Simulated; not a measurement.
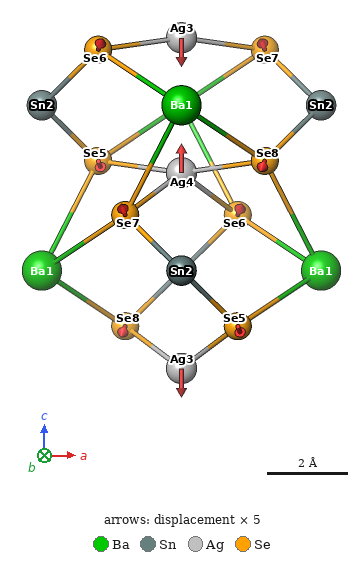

This is a relaxation of a crystal of BaAg2SnSe4 (a generated structure, set up in I222). The starting structure is drawn; red arrows show the displacements (the part carried along by the change of the cell is left out), 5 times their true length.

Style: ball-and-stick. Shown: the atoms within 5.0 Å of the atom that moves most (axes of the conventional cell (2 times the calculation's cell)), along the b axis. Lengths and directions refer to the drawn axes.

The start is a swapped structure.

Method: DFT, PAW plane waves, r2SCAN. Settings: plane-wave cutoff 500 eV; k-point mesh 5 × 5 × 5; occupations methfessel paxton; smearing width 0.0303 eV; no spin polarisation; cell and atoms relaxed; force threshold 0.03 eV/Å; at most 60 steps.

What did the optimiser do to the structure, and how much energy did it gain?

Over 6 accepted moves (7 points after the start) the energy falls by 8.1 meV per atom. With the target pressure of 5 GPa, the enthalpy E + pV changes by −34.7 meV per atom. Largest force component: 0.81 eV/Å at the start, 0.0043 eV/Å at the end. Pressure: 5.80 GPa at the start and 4.98 GPa at the end. The SCF was repeated once at an unchanged geometry on a basis and grid sized afresh for the cell, which shifted the energy by 0.1 meV per atom at most. The largest moves relative to the cell, 0.15 Å, are those of Ag3 and Ag4. Ag4 goes along +c. Largest moves by element: Ag 0.15 Å, Se 0.11 Å. Sn and Ba stay in place. Cell: a 6.993 → 7.112 Å (+1.7 %), b 7.271 → 7.201 Å (−1.0 %), c 8.281 → 7.955 Å (−3.9 %). Volume −3.2 %. Among the contacts that change: Ba1–Se5 3.397 → 3.319 Å, Sn2–Se5 2.433 → 2.507 Å, Ba1–Se5 (another image) 3.351 → 3.288 Å, Ag3–Se5 2.837 → 2.792 Å. Bond angles that change, for instance: Se6–Ag3–Se7 166.5° → 176.4°, Se5–Ag3–Se8 136.2° → 133.2°, Se5–Ag3–Se7 94.1° → 91.4°. The space group stays I222 (No. 23).

Cost: the run behind this (8 atoms in its input) needed 7.6 min of wall time on 2 threads (processor not recorded). Launch command: `dft run input.yaml --threads 2 --pin off --max-ram 2560MiB --backend cpu --events-out ev --progress --plain --runs-dir out`. The program was a development build.
